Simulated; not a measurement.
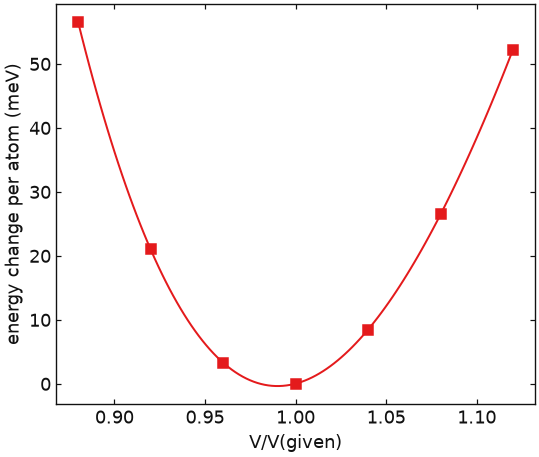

The figure shows the energy change per atom against V/V(given) for V, space group Fd-3m (No. 227).

The given structure:
```
V
1.0
     0.00000    2.65681    2.65681
     2.65681    0.00000    2.65681
     2.65681    2.65681    0.00000
V
2
Direct
  0.12500 0.12500 0.12500
  0.87500 0.87500 0.87500
```

How it was computed, with an electronic-structure code: plane-wave DFT, scalar-relativistic PAW made under PBE with cores redone for the functional, no dispersion; the given relaxed cell is scaled uniformly, energy at zero smearing counts from the unscaled cell, pressure at the given Fermi-Dirac smearing is positive in compression. Level: PBE, no spin polarisation.

- wave cutoff: 420 eV
- smearing width: 0.1 eV
- k mesh: 17×17×17

V(given) is 18.75 Å³/atom.

From this curve and the settings, what does the calculation give for the pressure at the same points?

The pressure falls from 10.16 GPa at V/V(given) 0.88 to −5.62 GPa at 1.12, and changes sign near 1.00.

```json
{"V/V(given)": "0.88", "pressure (GPa)": "10.16"}
{"V/V(given)": "0.92", "pressure (GPa)": "6.08"}
{"V/V(given)": "0.96", "pressure (GPa)": "2.73"}
{"V/V(given)": "1.00", "pressure (GPa)": "-0.01"}
{"V/V(given)": "1.04", "pressure (GPa)": "-2.25"}
{"V/V(given)": "1.08", "pressure (GPa)": "-4.10"}
{"V/V(given)": "1.12", "pressure (GPa)": "-5.62"}
```

Timing: 7 timed runs behind this (PBE equation of state; inputs of 2 atoms) took 6.4 to 9 s of wall time each (median 7.9 s), on one thread (processor not recorded). The program was a development build.
